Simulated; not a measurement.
System: zincblende BeS, space group F-43m (No. 216), 2 atoms in the primitive cell, relaxed with r2SCAN; cubic a = 4.869 Å. Starting point: PBE, built-in PAW set, no spin polarisation, no spin-orbit coupling, 6×6×6 k mesh, 420 eV cutoff, fixed occupations. Many-body step: G0W0 with empty bands 46, screening cutoff 80 eV and frequency treatment contour deformation.

In PBE the smallest gap over these k points is 3.13 eV, with direct gaps of 5.66 eV at Γ, 5.73 eV at X and 6.44 eV at L.

**What does G0W0 give?**

Over the k points that were corrected, the smallest gap goes from 3.13 eV in PBE (Γ to X) to 4.24 eV in G0W0 (Γ to X), a change of +1.11 eV (+35 %). Counted from the valence top, the lowest empty level moves by +1.55 eV at Γ, +1.11 eV at X and +1.37 eV at L; over the 8 points that were corrected the shifts run from +1.11 to +1.55 eV: a spread of 0.44 eV on a mean of 1.37 eV, so one scissor shift describes this level only roughly. The top filled level also moves against the valence top, by −0.24 eV at X. Down to 2.6 eV under the top, the filled levels drop by about 0.09 eV more for each eV of depth, so the valence band is stretched by about 9 %.

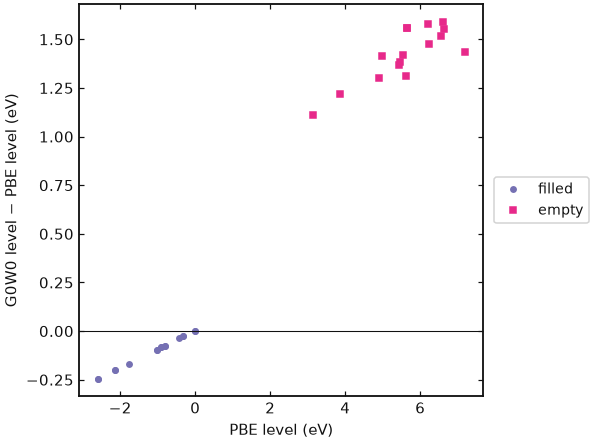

Change of each level from PBE to G0W0 against its PBE energy, both sets counted from their own valence top.

```csv
k point,PBE direct gap (eV),G0W0 direct gap (eV)
Γ,5.66,7.21
X,5.73,7.09
L,6.44,7.91
```

Bands, cutoffs and mesh are finite, so these values aren't at the basis limit.

Cost: the run behind this (2 atoms in its input) took 7.6 s of wall time on 2 threads (processor not recorded). The program was a development build.
